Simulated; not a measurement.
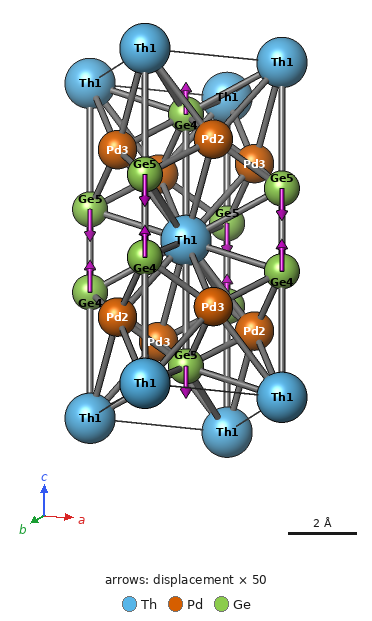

A relaxation of solid ThGe$_{2}$Pd$_{2}$ (built on the ThCr2Si2 type) (coarse preliminary run). The starting structure is drawn; purple arrows show the displacements (the part carried along by the change of the cell is left out), magnified 50 times.

The picture is a ball-and-stick view of the conventional cell (2 times the calculation's cell), seen from a free direction. Lengths and directions refer to the drawn axes.

Case: volume 19.297 Å^3/atom.

These are results of an electronic-structure code, DFT PBEsol, scalar-relativistic, plane waves, PAW, not measurements.

Input file:
```yaml
crystal:
  lattice:
    - [-2.1742645616, 2.1742645616, 5.1023949462]
    - [2.1742645616, -2.1742645616, 5.1023949462]
    - [2.1742645616, 2.1742645616, -5.1023949462]
  atoms:
    - { symbol: Th, position: [0.0, 0.0, 0.0] }
    - { symbol: Pd, position: [0.75, 0.25, 0.5] }
    - { symbol: Pd, position: [0.25, 0.75, 0.5] }
    - { symbol: Ge, position: [0.3761968516, 0.3761968516, 0.0] }
    - { symbol: Ge, position: [0.6238031484, 0.6238031484, 0.0] }
basis:
  ecutwfc: 420
  ecutrho_ratio: 4
kpoints:
  mp_grid: { grid: [6, 6, 6] }
hamiltonian:
  xc: pbesol
scf:
  occupations: { method: gaussian, width: 0.05 }
output:
  forces: true
  stress: true
  eigenvalues: true
relax:
  f_tol: 0.04
  max_steps: 40
  cell: { stress_tol: 0.4, fix: [volume] }
```

Launched with:
```bash
dft run input.yaml --threads 4 --pin off --max-ram 8192MiB --backend cpu --events-out ev --progress --plain --runs-dir out
```

**Which element moves most?**

Germanium: up to 0.020 Å, against 0.000 Å for palladium.

**What did the optimiser do to the structure, and how much energy did it gain?**

The energy falls by 0.9 meV per atom in 2 accepted moves (3 points after the start). Largest force component: 0.22 eV/Å at the start, 0.0091 eV/Å at the end. The pressure goes from −5.36 to −5.63 GPa. The SCF was repeated once at an unchanged geometry on a basis and grid sized afresh for the cell, which shifted the energy by less than 0.05 meV per atom at most. The largest moves relative to the cell, 0.020 Å, are those of Ge4 and Ge5. Ge5 goes along −c. Pd and Th stay in place. The drawn cell changes at constant volume: a = b 4.349 → 4.338 Å (−0.2 %), c 10.205 → 10.256 Å (+0.5 %). Near-neighbour distances that change, for instance: Th1–Ge4 3.839 → 3.878 Å, Ge4–Ge5 2.527 → 2.499 Å, Th1–Ge4 (another image) 3.324 → 3.312 Å, Pd2–Ge4 2.527 → 2.536 Å. The space group stays I4/mmm (No. 139).

Time and hardware: a run of the PBEsol fixed-volume relaxation behind this (5 atoms in its input) took 4.5 s on 4 threads of Intel Xeon 6975P-C (Granite Rapids), with a peak memory of 0.61 GiB. The host was shared with other jobs. The program was a development build.
